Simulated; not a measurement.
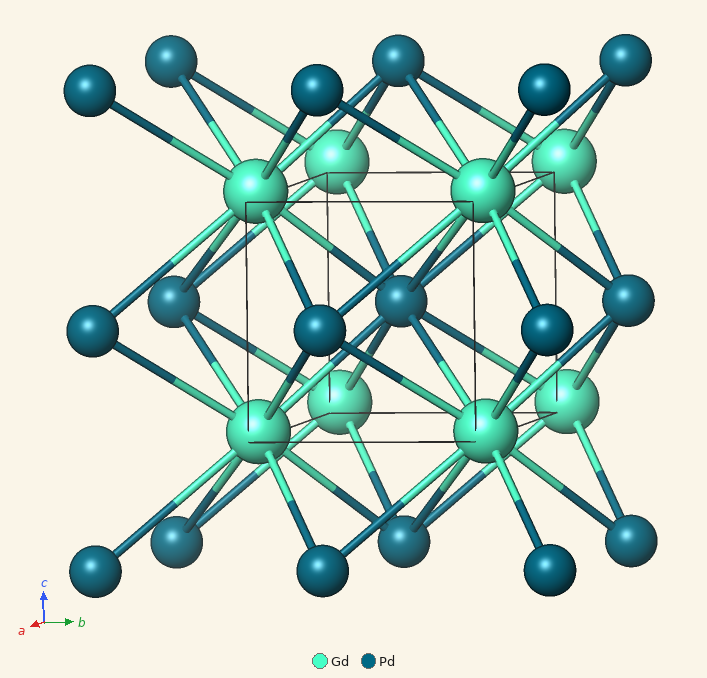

Drawn in the ball-and-stick manner and seen slightly off an axis. The simulation cell is drawn as a box. Bonds that leave the box are completed with the atoms at their other ends.

```xyz
2
Lattice="3.4445 -0.0020 0.0589 -0.0020 3.5153 0.0848 0.0589 0.0848 3.5375" Properties=species:S:1:pos:R:3 pbc="T T T"
Gd    2.9874    3.5040    0.2381
Pd    1.3709    1.6579    1.8725
```

Level of theory and settings: DFT, PAW plane waves, r2SCAN, plane waves to 500 eV, k-points on a 5×5×5 grid, Fermi-Dirac smearing of 0.1 eV, collinear spins. The state is ferromagnetic.

State the Bader charges by element.

Gd +1.43 e; Pd -1.43 e.

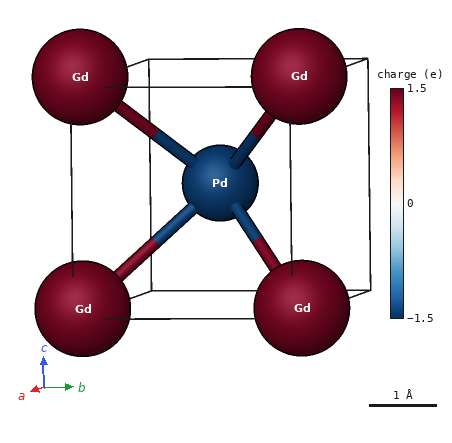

The atoms coloured by those charges.

Where the cell comes from: a generated cell, made by substituting some atoms of a known structure, with the atoms shaken. No relaxation was applied. A calculation with the program used it as input.

Timing: the run behind this (2 atoms in its input) took 71 s on one thread (processor not recorded). The program was a development build.
